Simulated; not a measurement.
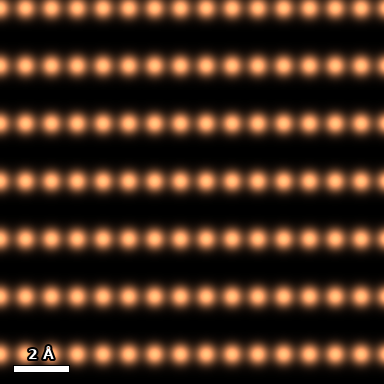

HAADF-like image of a crystal. Simulated incoherent Z contrast: every atom adds Z^1.7 spread by a probe of 0.58 Å full width; channelling and multiple scattering are left out. The probe carries 25 % of its weight in a tail 2.5 times as wide.

Q: Give the net of the columns and its spacings.

A: The pattern repeats on a rectangular net of 0.9 × 2.1 Å.

Q: What is the plane group of the image?

A: p2mm: mirror lines in two perpendicular directions, with twofold points where they cross.

Q: How many columns does the smallest repeating cell hold, and how many levels of brightness?

A: 1 column in the primitive cell of 2.0 Å², all of one brightness.

The crystal is Ta (Fm-3m, No. 225) seen along [210]. Structure used: the geometry relaxed with the program, DFT, r2SCAN, plane waves (500 eV) with PAW, scalar-relativistic; the starting structure was generated, so it need not be a known form of this composition.

Timing: the r2SCAN relaxation behind this needed 19 s of wall time on one thread of Intel Xeon Platinum 8259CL (Skylake/Cascade Lake). The host was shared with other jobs. The program was a development build.
